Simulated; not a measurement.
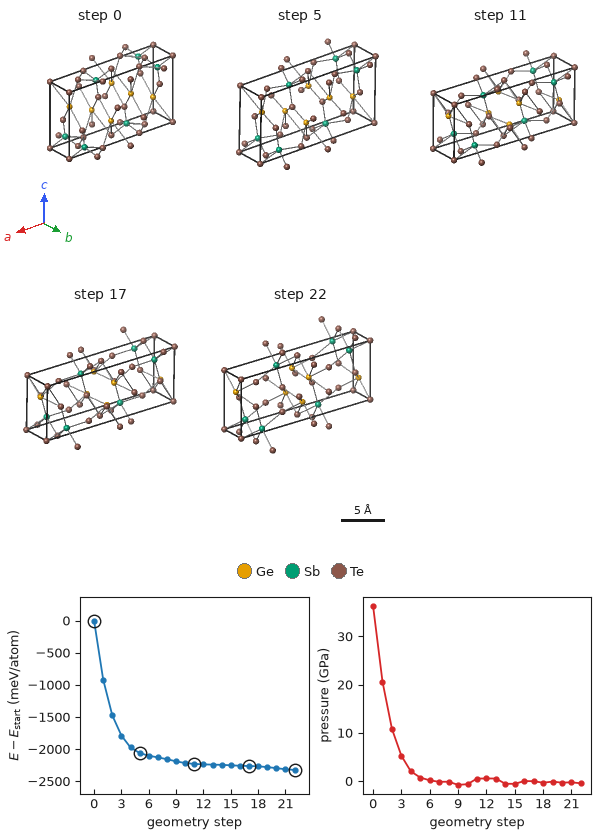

Frames of a relaxation of a crystal of Ge2Sb2Te5 (built on the K2Ti2O5-12 type type), marked on the history of the run. The picture is a ball-and-stick view of the conventional cell (2 times the calculation's cell), seen from a free direction. Lengths and directions refer to the drawn axes.

Computed with DFT, PBEsol, plane waves, PAW.

The input:
```yaml
crystal:
  lattice:
    - [7.09724615, -2.36404356, 0.0]
    - [7.09724615, 2.36404356, 0.0]
    - [-1.4063388, 0.0, 8.13809395]
  atoms:
    - { symbol: Ge, position: [0.59620758, 0.59620758, 0.34914935] }
    - { symbol: Ge, position: [0.40379242, 0.40379242, 0.65085065] }
    - { symbol: Sb, position: [0.85232964, 0.85232964, 0.09336412] }
    - { symbol: Sb, position: [0.14767036, 0.14767036, 0.90663588] }
    - { symbol: Te, position: [0.67749869, 0.67749869, 0.98525533] }
    - { symbol: Te, position: [0.32250131, 0.32250131, 0.01474467] }
    - { symbol: Te, position: [0.87414916, 0.87414916, 0.35745119] }
    - { symbol: Te, position: [0.12585084, 0.12585084, 0.64254881] }
    - { symbol: Te, position: [0.0, 0.0, 0.0] }
kpoints:
  mp_grid: { grid: [6, 6, 4] }
hamiltonian:
  xc: pbesol
scf:
  occupations: { method: fermi_dirac, width: 0.03 }
relax:
  f_tol: 0.01
  cell: {}
  max_steps: 120
```

Run as
```bash
dft run input.yaml --threads 4 --pin off --max-ram 4608MiB --backend cpu --events-out ev --progress --plain --runs-dir out
```

**What happens along the run?**

The run was cut off at its time limit before it had confirmed the relaxation, so the last structure need not be the relaxed one. After 22 geometry steps the energy has fallen by 2323 meV per atom. The largest force component goes from 17 to 0.38 eV/Å. Pressure: 36.37 GPa at the start and −0.45 GPa at the end. The largest moves relative to the cell, 1.88 Å, are those of Te5 and Te6. Te5 goes along +c. By element the largest moves are Te 1.88 Å, Ge 1.27 Å, Sb 0.32 Å. Cell: a 14.194 → 17.581 Å (+23.9 %), b 4.728 → 4.099 Å (−13.3 %), c 8.259 → 7.346 Å (−11.1 %), β 99.8° → 96.9°. Volume −3.8 %. Among the contacts that change: Te5–Te8 6.079 → 3.280 Å, Te5–Te6 3.117 → 4.987 Å, Sb3–Te7 2.150 → 2.988 Å, Ge1–Te9 3.798 → 3.046 Å. Among the angles between lasting bonds that change: Sb4–Te5–Sb4 146.5° → 85.8°, Te6–Sb3–Te6 146.5° → 85.8°, Te5–Sb3–Te7 109.0° → 74.8°. The space group stays C2/m (No. 12). From step 0 to 5: Te atoms move most (0.86 Å), volume +19.9 %, energy −2060 meV per atom. From step 5 to 11: Ge atoms move most (1.00 Å), volume −12.9 %, energy −170 meV per atom. From step 11 to 17: Te atoms move most (0.67 Å), volume −0.2 %, energy −32.8 meV per atom. From step 17 to 22: Te atoms move most (0.85 Å), volume −7.7 %, energy −60.8 meV per atom.

Run time: the PBEsol relaxation behind this (9 atoms in its input) was stopped at its time limit after 5.7 min of wall time on 4 threads of Arm Neoverse V1, with a peak memory of 1.4 GiB. The host was shared, and the program was a development build.
